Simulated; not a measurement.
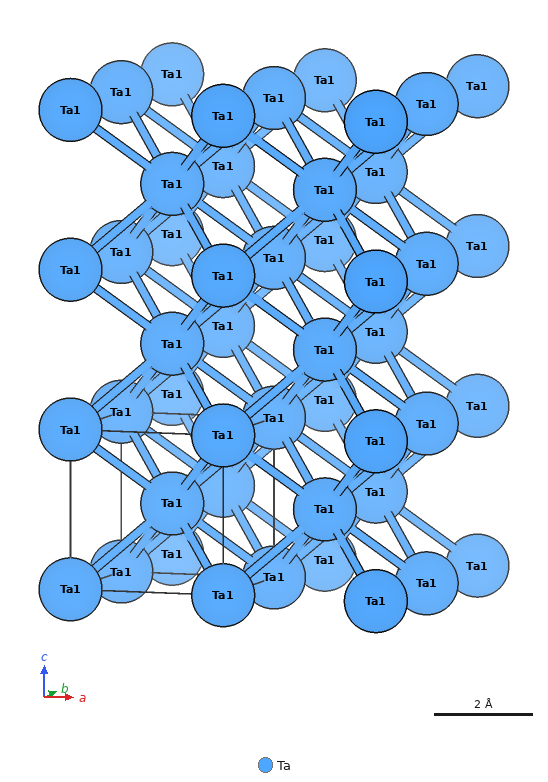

Figure 1. The structure as given in the input (ball-and-stick view of the cell 2 times as large as that of the calculation, set on its symmetry axes, repeated 2 × 2 × 3, seen slightly off an axis; atoms are numbered from 1 in the order of the input). Near neighbours in the crystal (not all of them lie inside the picture): Ta has 8 Ta at 2.87 Å.

## What a change does: single-point calculation on Ta

System: Ta (Im-3m, 1 atom in the cell).
Method of the first run: DFT PBEsol, scalar-relativistic, plane waves, PAW, no spin polarisation.

Text and figures count atoms from 1; the logs count them from 0 in places.

Input file, the first run:
```yaml
crystal:
  lattice:
    - [-1.655, 1.655, 1.655]
    - [1.655, -1.655, 1.655]
    - [1.655, 1.655, -1.655]
  atoms:
    - { symbol: Ta, position: [0.0, 0.0, 0.0] }
basis:
  ecutwfc: 420
  ecutrho_ratio: 4
kpoints:
  mp_grid: { grid: [18, 18, 18] }
hamiltonian:
  xc: pbesol
scf:
  occupations: { method: gaussian, width: 0.05 }
output:
  forces: true
  stress: true
  eigenvalues: true
```

Hardware: 4 threads of an x86-64 CPU, shared host.

Output, shortened to warnings, some set-up lines, iterations and results (the first run):
```
Basis set: ecut = 420 eV, 369 PW (Γ), exchange–correlation on 40×40×40 points (8 copies of the dense FFT grid, shifted against one another)
Symmetry: 48 space group operations
k-points: 195 of 5832
Initial density: superposition of atomic densities (neutral atoms: chi_scale 0, normalization atom), corrected by the library's trained network
[...]
SCF iter   1: F=—  HF=-9806.493150 eV  |F-HF|=—  |Δ(HF+E_count)|=         —  Δρ=2.14e-3  dr2=2.11e-4  ethr=1.77e-3  ⟨swp⟩=5.8  Hψ=12407  notcnv=0
SCF iter   2: F=—  HF=-9806.492958 eV  |F-HF|=—  |Δ(HF+E_count)|=   1.92e-4  Δρ=9.99e-4  dr2=4.22e-5  ethr=1.62e-6  ⟨swp⟩=2.1  Hψ=4739  notcnv=0
SCF iter   3: F=—  HF=-9806.492996 eV  |F-HF|=—  |Δ(HF+E_count)|=   3.87e-5  Δρ=1.52e-4  dr2=1.29e-6  ethr=3.24e-7  ⟨swp⟩=1.1  Hψ=2110  notcnv=0
SCF iter   4: F=-9806.492996 eV  HF=-9806.492996 eV  |F-HF|=3.47e-8  |Δ(HF+E_count)|=   1.28e-7  Δρ=3.60e-5  dr2=7.28e-8  ethr=9.89e-9  ⟨swp⟩=2.7  Hψ=3315  notcnv=0
SCF iter   5: F=-9806.492996 eV  HF=-9806.492996 eV  |F-HF|=7.94e-9  |Δ(HF+E_count)|=   2.18e-8  Δρ=1.85e-5  dr2=1.64e-8  ethr=5.60e-10  ⟨swp⟩=1.1  Hψ=2109  notcnv=0
SCF iter   6: F=-9806.492996 eV  HF=-9806.492996 eV  |F-HF|=3.66e-10  |Δ(HF+E_count)|=   6.54e-9  Δρ=3.85e-6  dr2=8.33e-10  ethr=1.26e-10  ⟨swp⟩=2.9  Hψ=7253  notcnv=0
SCF 1 converged in 6 iterations: F = -9806.492996 eV  dr2 = 8.33e-10
SCF converged after 6 iterations
Free energy (F): -9806.492996 eV
Harris-Foulkes:  -9806.492996 eV  (|F-HF|=3.66e-10)
Internal energy: -9806.491425 eV  (E = F + TS)
E sigma→0 (E₀):  -9806.492211 eV
Entropy (-TS):   -0.001571 eV (-1.571 meV/atom)
Fermi energy:    18.349285 eV
--- Per-component energies (eV) ---
  E_band       = -107.166359
  E_kinetic    = 365.728254
  E_local      = -553.955925  (includes V_loc(G=0)·N_el)
  E_nonlocal   = 17.480008
  E_hartree    = 191.139443
  E_xc         = -216.793657
  E_vxc        = -203.564959  (∫ρ·V_xc dr)
  E_paw        = -8272.505657  (= ΣΔE_a)
  E_vpaw       = -115.132854  (= ΣTr[D̂ρ^β])
  E_aug_tail   = 0.000120  (compensation charges beyond the density's cutoff)
  E_ewald      = -1337.797656
  E_core_change = 0.213646  (= ΣΔE_core)
  E_smearing   = -0.001571  (= −TS)
  E_closure    = 0.000000  (closes the sum)
  Σ components = -9806.492996   (vs F -9806.492996, Δ=0.00e0)
--- Forces (eV/Å), atoms counted from 1 ---
  atom   1  Ta    -0.00000000     0.00000000    -0.00000000
  max |Σ_I F_I| component: 1.49e-32 eV/Å
--- Stress (GPa, compression-positive) ---
       -5.256300       0.000000       0.000000
        0.000000      -5.256300      -0.000000
        0.000000       0.000000      -5.256300
  P = ⅓ Tr σ = -5.2563 GPa (-52.563 kbar)
```

The input of the second run differs as follows (lines with − go, lines with + come):
```diff
-    - [-1.655, 1.655, 1.655]
-    - [1.655, -1.655, 1.655]
-    - [1.655, 1.655, -1.655]
+    - [-1.6354381924, 1.6354381924, 1.6354381924]
+    - [1.6354381924, -1.6354381924, 1.6354381924]
+    - [1.6354381924, 1.6354381924, -1.6354381924]
```

Predict how the results change.

With the same functional and potentials, the second run lies 7.2 meV per atom lower. The pressure goes from −5.26 to 1.81 GPa. The volume per atom goes from 18.13 to 17.50 Å³. The cell is scaled evenly with the atoms at fixed fractional positions, so −ΔP/Δ ln V estimates the bulk modulus midway between the two volumes: about 200 GPa. The number of SCF iterations is the same. The plane waves at Γ go from 369 to 321.

Output, shortened to warnings, some set-up lines, iterations and results (the second run):
```
Basis set: ecut = 420 eV, 321 PW (Γ), exchange–correlation on 40×40×40 points (8 copies of the dense FFT grid, shifted against one another)
Symmetry: 48 space group operations
k-points: 195 of 5832
Initial density: superposition of atomic densities (neutral atoms: chi_scale 0, normalization atom), corrected by the library's trained network
[...]
SCF iter   1: F=—  HF=-9806.500407 eV  |F-HF|=—  |Δ(HF+E_count)|=         —  Δρ=2.32e-3  dr2=2.74e-4  ethr=1.77e-3  ⟨swp⟩=5.8  Hψ=12450  notcnv=0
SCF iter   2: F=—  HF=-9806.500150 eV  |F-HF|=—  |Δ(HF+E_count)|=   2.57e-4  Δρ=1.05e-3  dr2=4.82e-5  ethr=2.10e-6  ⟨swp⟩=2.1  Hψ=4655  notcnv=0
SCF iter   3: F=—  HF=-9806.500186 eV  |F-HF|=—  |Δ(HF+E_count)|=   3.57e-5  Δρ=1.57e-4  dr2=1.22e-6  ethr=3.70e-7  ⟨swp⟩=1.1  Hψ=2102  notcnv=0
SCF iter   4: F=-9806.500186 eV  HF=-9806.500186 eV  |F-HF|=3.86e-8  |Δ(HF+E_count)|=   2.86e-7  Δρ=2.37e-5  dr2=5.78e-8  ethr=9.35e-9  ⟨swp⟩=2.3  Hψ=3125  notcnv=0
SCF iter   5: F=-9806.500186 eV  HF=-9806.500186 eV  |F-HF|=1.74e-9  |Δ(HF+E_count)|=   2.25e-8  Δρ=1.04e-5  dr2=4.59e-9  ethr=4.44e-10  ⟨swp⟩=2.5  Hψ=2897  notcnv=0
SCF iter   6: F=-9806.500186 eV  HF=-9806.500186 eV  |F-HF|=2.84e-10  |Δ(HF+E_count)|=   1.29e-9  Δρ=1.93e-6  dr2=4.28e-10  ethr=3.53e-11  ⟨swp⟩=2.3  Hψ=7377  notcnv=0
SCF 1 converged in 6 iterations: F = -9806.500186 eV  dr2 = 4.28e-10
SCF converged after 6 iterations
Free energy (F): -9806.500186 eV
Harris-Foulkes:  -9806.500186 eV  (|F-HF|=2.84e-10)
Internal energy: -9806.498428 eV  (E = F + TS)
E sigma→0 (E₀):  -9806.499307 eV
Entropy (-TS):   -0.001758 eV (-1.758 meV/atom)
Fermi energy:    19.108129 eV
--- Per-component energies (eV) ---
  E_band       = -96.907703
  E_kinetic    = 367.111024
  E_local      = -533.514847  (includes V_loc(G=0)·N_el)
  E_nonlocal   = 17.920329
  E_hartree    = 185.620843
  E_xc         = -217.298340
  E_vxc        = -204.224652  (∫ρ·V_xc dr)
  E_paw        = -8272.751905  (= ΣΔE_a)
  E_vpaw       = -115.441848  (= ΣTr[D̂ρ^β])
  E_aug_tail   = 0.000146  (compensation charges beyond the density's cutoff)
  E_ewald      = -1353.799325
  E_core_change = 0.213646  (= ΣΔE_core)
  E_smearing   = -0.001758  (= −TS)
  E_closure    = 0.000000  (closes the sum)
  Σ components = -9806.500186   (vs F -9806.500186, Δ=0.00e0)
--- Forces (eV/Å), atoms counted from 1 ---
  atom   1  Ta     0.00000000    -0.00000000    -0.00000000
  max |Σ_I F_I| component: 5.14e-32 eV/Å
--- Stress (GPa, compression-positive) ---
        1.814161      -0.000000       0.000000
       -0.000000       1.814161      -0.000000
       -0.000000       0.000000       1.814161
  P = ⅓ Tr σ = 1.8142 GPa (18.142 kbar)
```

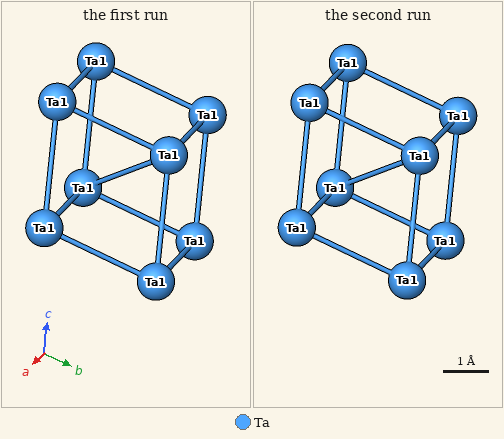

Figure 2. The two input geometries at one scale (ball-and-stick view of the cell of the calculation, seen slightly off an axis). The atoms keep their places relative to the cell (all moves are under 0.005 Å). The volume changes by −3.5 %, with a = b = c 2.867 → 2.833 Å (−1.2 %). Among the contacts that change: Ta1–Ta1 2.867 → 2.833 Å.

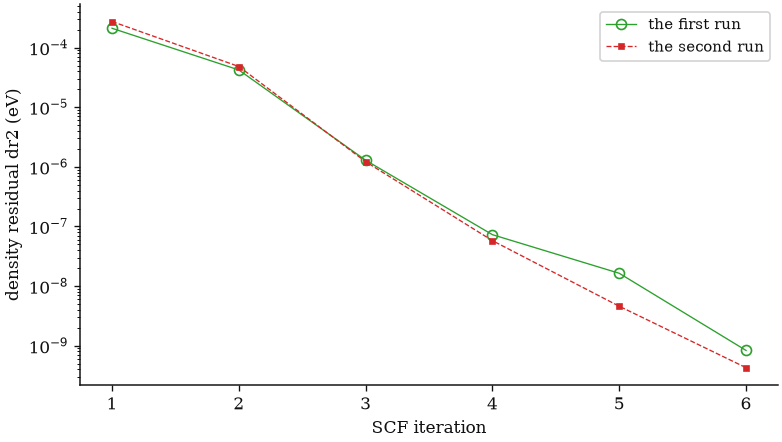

Figure 3. Convergence of the two runs: density residual dr2 against the SCF iteration. The first run takes 6 iterations in all, and the second run takes 6.

The two runs side by side:

| quantity | the first run | the second run |
| --- | --- | --- |
| outcome | converged | converged |
| free energy per atom (eV) | −9806.4930 | −9806.5002 |
| energy per atom, smearing taken to zero (eV) | −9806.4922 | −9806.4993 |
| pressure (GPa) | −5.26 | 1.81 |
| volume per atom (Å³) | 18.13 | 17.50 |
| largest force (eV/Å) | 0.000 | 0.000 |
| SCF iterations | 6 | 6 |
| irreducible k-points | 195 | 195 |
| plane waves at Γ | 369 | 321 |
| wall time (shared host) | 0.78 s | 1.1 s |

For both runs: Spin–orbit coupling is left out, which matters for Ta. For the first run: The cell is under a tension of 5.3 GPa at this level, so it is not at its volume of zero pressure.
